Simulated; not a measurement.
System: Os.

How it was computed, with an electronic-structure code: a formula put on the sites of a structure type, uncorrected energy per atom over the elements' standard states (H N O F Cl as gases), plane-wave PAW DFT, cell and atoms relaxed at 0 K and 0 GPa, spin start parallel or as listed, metals to 4 meV/atom. Level: PBE, no spin polarisation.

- wave cutoff: 420 eV

The names give the starting types; a cell can relax into another structure.

What does the calculation give for the energy above the element's standard state of each starting structure type? The cases: beta-tin type; grey arsenic (A7); bcc; indium (bct); omega type; alpha-mercury type; diamond type; simple cubic.

The same space group, volume and energy are reached by bcc and grey arsenic (A7) (No. 229); and by indium (bct) and alpha-mercury type (No. 225). The lowest are indium (bct) and alpha-mercury type, which are equal within what the calculation resolves; the next, omega type, is 0.210 eV/atom higher. In rising order: indium (bct) (0.141), alpha-mercury type (0.141), omega type (0.351), grey arsenic (A7) (0.886), bcc (0.886), beta-tin type (1.200), diamond type (1.294), simple cubic (1.535), in eV/atom. The volume per atom, in Å³, is 16.18 for beta-tin type, 14.77 for grey arsenic (A7), 14.77 for bcc, 14.33 for indium (bct), 14.68 for omega type, 14.33 for alpha-mercury type, 21.43 for diamond type and 16.72 for simple cubic. The final space group number is 141 for beta-tin type, 229 for grey arsenic (A7), 229 for bcc, 225 for indium (bct), 191 for omega type, 225 for alpha-mercury type, 227 for diamond type and 221 for simple cubic.

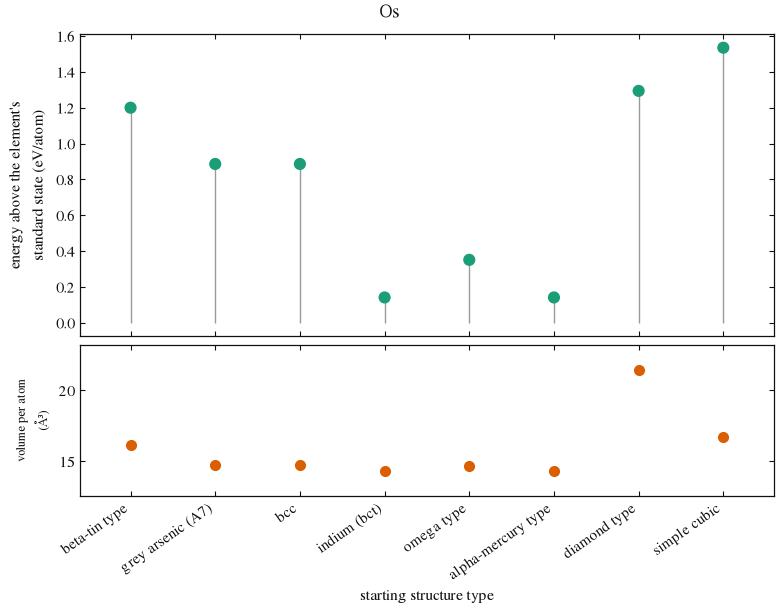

Run times: 8 timed runs behind this (PBE cell relaxation) took 26 s to 7.1 min of wall time each (median 30 s), on one thread (processor not recorded). The program was a development build.
